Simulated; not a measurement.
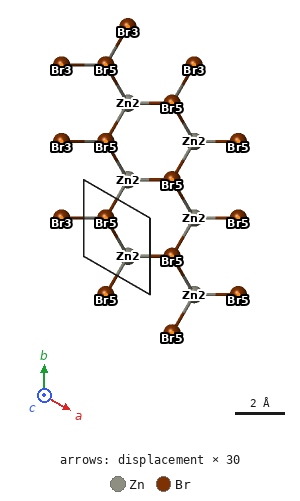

This is a relaxation of solid ZnBr₂ (built on the 2H (MoS2) bulk type). The starting structure is drawn; orange arrows show the displacements (the part carried along by the change of the cell is left out), magnified 30 times.

The picture is a ball-and-stick view of the cell of the calculation, repeated 2 × 3 × 1 with one cell outlined, seen along the c axis.

Computed with DFT, PBEsol, plane waves, PAW. Set-up: plane-wave cutoff 420 eV; k-point mesh 9 × 9 × 2; occupations fermi dirac; smearing width 0.03 eV; no spin polarisation; cell and atoms relaxed; force threshold 0.01 eV/Å; at most 120 steps.

Q: Atoms of which element are displaced furthest, and by how much?

A: Bromine: up to 0.10 Å, against 0.00 Å for zinc.

Q: What did the optimiser do to the structure, and how much energy did it gain?

A: The energy falls by 4.098 eV per cell of the calculation in 9 accepted moves (11 points after the start). The largest force component goes from 2.8 to 0.0029 eV/Å. The pressure goes from 40.28 to 0.01 GPa. At 2 points the geometry stayed and the basis and grid were re-selected for the new cell (energy shift of 65.5 meV per cell of the calculation at most each time). The largest moves relative to the cell, 0.10 Å, are those of Br atoms. Zn stays in place. The drawn cell changes as follows: a = b 3.128 → 3.614 Å (+15.5 %), c 12.049 → 13.612 Å (+13.0 %); the volume changes by +50.7 %. Among the contacts that change: Br–Br 3.128 → 3.614 Å, Br–Zn 2.365 → 2.644 Å. Bond angles that change, for instance: Br–Zn–Br 80.4° → 75.8°, Zn–Br–Zn 82.8° → 86.2°, Br–Zn–Br 82.8° → 86.2°. The space group stays P6_3/mmc (No. 194). The run took 36 s on 2 threads of Arm Neoverse V2, with other jobs on the host, peak memory 0.45 GiB.

Limits of the set-up: without a dispersion correction the spacing of layers or molecules that only dispersion holds together is unreliable.
